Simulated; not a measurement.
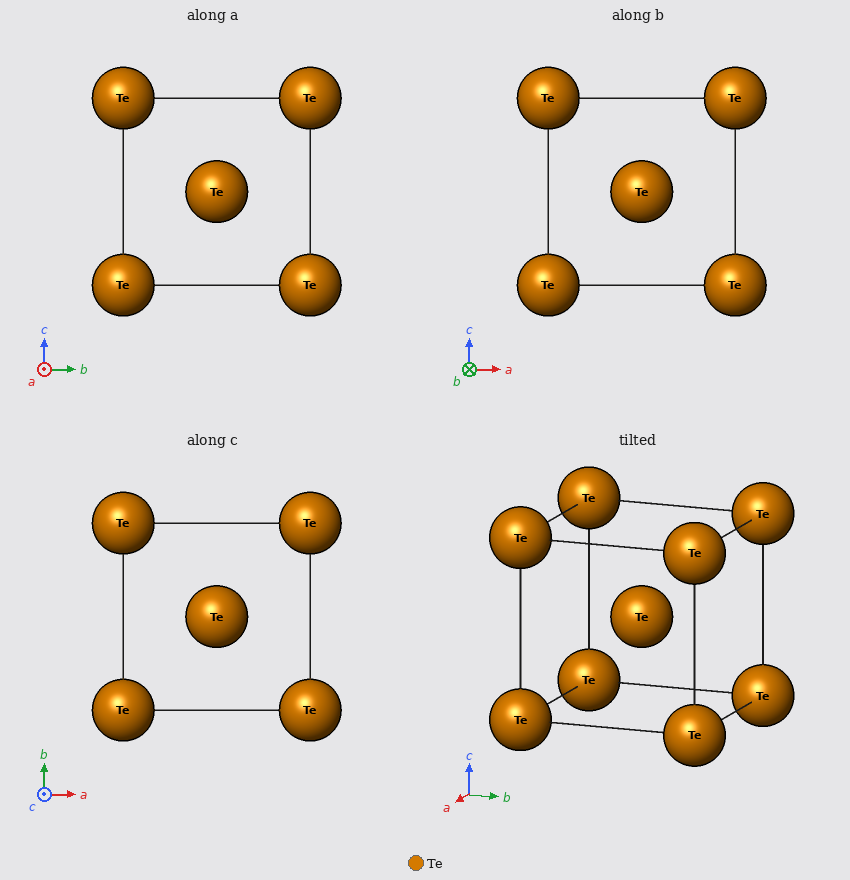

Crystal structure, spheres-only style, seen along the a axis, along the b axis, along the c axis and slightly off an axis. The edges of the conventional unit cell are marked.

Lattice parameters: a = 3.852 Å, b = 3.852 Å, c = 3.852 Å, α = 90.00°, β = 90.00°, γ = 90.00°. Put a along x and b in the xy plane.

Express the structure as a POSCAR file.

```
Te
1.0
     3.852    0.000    0.000
     0.000    3.852    0.000
     0.000    0.000    3.852
Te
2
Direct
  0.0000 0.0000 0.0000
  0.5000 0.5000 0.5000
```

Origin of the cell: a structure type filled with this element by a generator (whether the element takes this form wasn't checked). Earlier steps of the study may have refined or changed the cell and positions. An electronic-structure calculation with the program was run on it.

Timing: the run behind this took 8.5 s on one thread (processor not recorded). The program was a development build.
